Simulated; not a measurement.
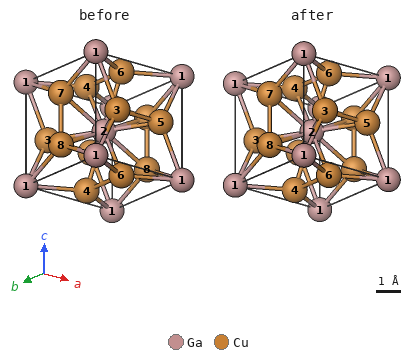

The structure of a crystal of GaCu3 (a generated structure, set up in Pm-3n) (coarse preliminary run) before (left) and after (right) a relaxation, at one scale.

The picture is a ball-and-stick view of the cell of the calculation, seen from a free direction.

Level of theory: DFT PBE, scalar-relativistic, plane waves, PAW. Set-up: plane-wave cutoff 420 eV; k-point mesh 4 × 4 × 4; occupations gaussian; smearing width 0.1 eV; no spin polarisation; cell and atoms relaxed; force threshold 0.04 eV/Å; at most 70 steps.

> Describe what moved and what it gained.

The energy falls by 14.4 meV per atom in 2 accepted moves (3 points after the start). All forces vanish by symmetry, so only the cell relaxes. Pressure: −5.86 GPa at the start and 0.31 GPa at the end. At 1 point the geometry stayed and the basis and grid were re-selected for the new cell (energy shift of 0.6 meV per atom at most each time). The atoms keep their places relative to the cell (all moves are under 0.005 Å). The drawn cell changes as follows: a = b = c 4.783 → 4.690 Å (−1.9 %); the volume changes by −5.7 %. Some distances before and after: Ga1–Cu3 2.674 → 2.622 Å, Cu3–Cu5 2.391 → 2.345 Å. The space group stays Pm-3n (No. 223).

The PBE cell relaxation behind this (8 atoms in its input) took 54 s of wall time on one thread of Intel Xeon at 2.5 GHz (Skylake/Cascade Lake), with a peak memory of 0.45 GiB. The command was `dft run input.yaml --threads 1 --pin off --max-ram 2560MiB --backend cpu --events-out ev --progress --plain --runs-dir out`. The host was shared with other jobs. The program was a development build.
